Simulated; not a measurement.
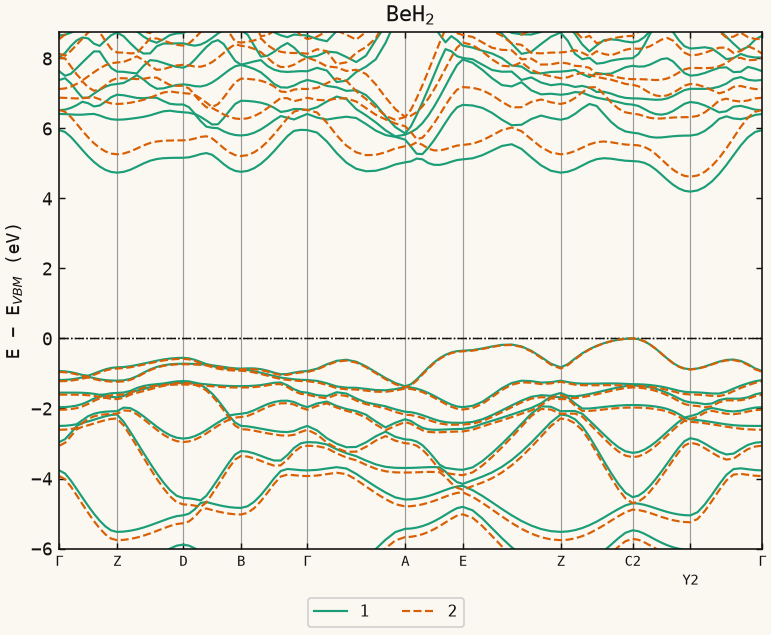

Band structures of BeH$_{2}$, space group P2, 12 atoms in the cell, by two methods on the same cell. Each is counted from its own valence-band top.

### Which curve is which? The methods: r2SCAN, PBE.

1 is PBE; 2 is r2SCAN. PBE gives a gap of 4.20 eV along the path and r2SCAN gives a gap of 4.62 eV along the path.

Settings. PBE: DFT PBE, scalar-relativistic, plane waves, PAW, no spin polarisation, 6×4×6 k mesh, 420 eV cutoff. r2SCAN: DFT r2SCAN, scalar-relativistic, plane waves, PAW, no spin polarisation, 6×4×6 k mesh, 500 eV cutoff, Gaussian smearing of 0.02 eV.

The structure is an invented one, so it need not be a known or stable phase.

Run times: of two timed runs behind this (inputs of 12 atoms), the shorter took 72 s of wall time and the longer 2.3 min, on one thread of Arm Neoverse V2. The hosts were shared, so the times are rough. The program was a development build.
